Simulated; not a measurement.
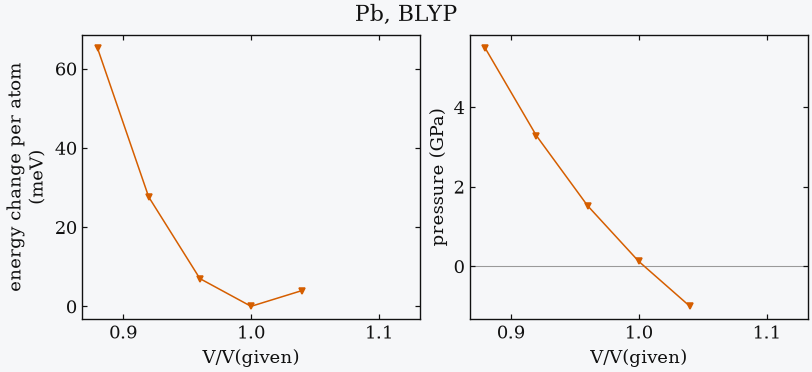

The figure shows the energy change per atom and pressure against V/V(given) for Pb, space group Im-3m (No. 229).

Cell as given: a = 3.562 Å, b = 3.562 Å, c = 3.562 Å, α = 109.47°, β = 109.47°, γ = 109.47°; 1 atom.

Method: plane-wave DFT, scalar-relativistic PAW made under PBE with cores redone for the functional, no dispersion; the given relaxed cell is scaled uniformly, energy at zero smearing counts from the unscaled cell, pressure at the given Fermi-Dirac smearing is positive in compression. Level: BLYP, no spin polarisation.

```
       setting     value
   wave cutoff    420 eV
smearing width    0.1 eV
        k mesh  12×12×12
```

V(given) is 34.79 Å³/atom.

The points at V/V(given) 1.08 and 1.12 are left out of the plot. What values does the calculation give there?

```tsv
V/V(given)	energy change per atom (meV)	pressure (GPa)
1.08	16.91	-1.92
1.12	37.02	-2.64
```

Time and hardware: 7 timed runs behind this (BLYP equation of state) took 0.67 to 1.1 s of wall time each (median 0.76 s), on 2 threads of Arm Neoverse V2. The hosts were shared, and the program was a development build.
